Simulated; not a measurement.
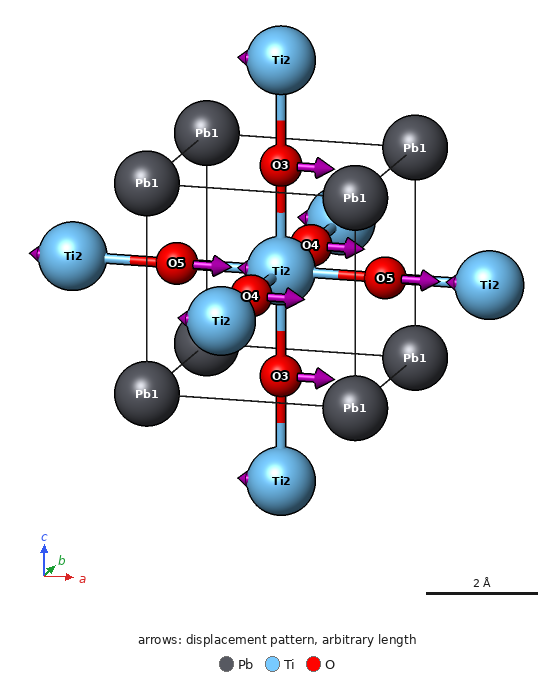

The lowest optical mode of solid TiPbO$_{3}$ (a generated structure) at a fixed volume, space group Pm-3m (No. 221), at the zone centre. The purple arrows are the displacements of the atoms (eigenvector over the root of the mass), of arbitrary overall length and sign. Style: ball-and-stick. Shown: the cell of the calculation, slightly off an axis. Only the shorter bonds are drawn.

Computed with DFT r2SCAN, scalar-relativistic, plane waves, PAW. Set-up: plane-wave cutoff 500 eV; k-point mesh 8 × 8 × 8; occupations fixed; no spin polarisation.

Frequencies are those without the non-analytic (LO–TO) term.

Is the structure stable against all modes at this point?

No. This is the T₁u mode (triply degenerate; one member of the set is drawn) at 5.16i THz, the lowest optical level, infrared-active by symmetry. The O sublattice moves against the Ti and Pb sublattices, along a; it stretches short O–Ti bonds (1.97 Å); the kinetic energy is shared as O 79 %, Ti 16 %, Pb 5 %. The frequency is imaginary, so the structure is unstable against this distortion. Freezing in the drawn pattern lowers the space group from Pm-3m to P4mm (No. 99). Its infrared intensity is 250 (D/Å)²/amu for the set.

The r2SCAN phonon run behind this needed 5 min of wall time on 2 threads of Arm Neoverse V2, with a peak memory of 2.8 GiB. Command: `dft run input.yaml --threads 2 --pin off --max-ram 7168MiB --backend cpu --events-out ev --progress --plain --runs-dir out`. The host was shared with other jobs. The program was a development build.
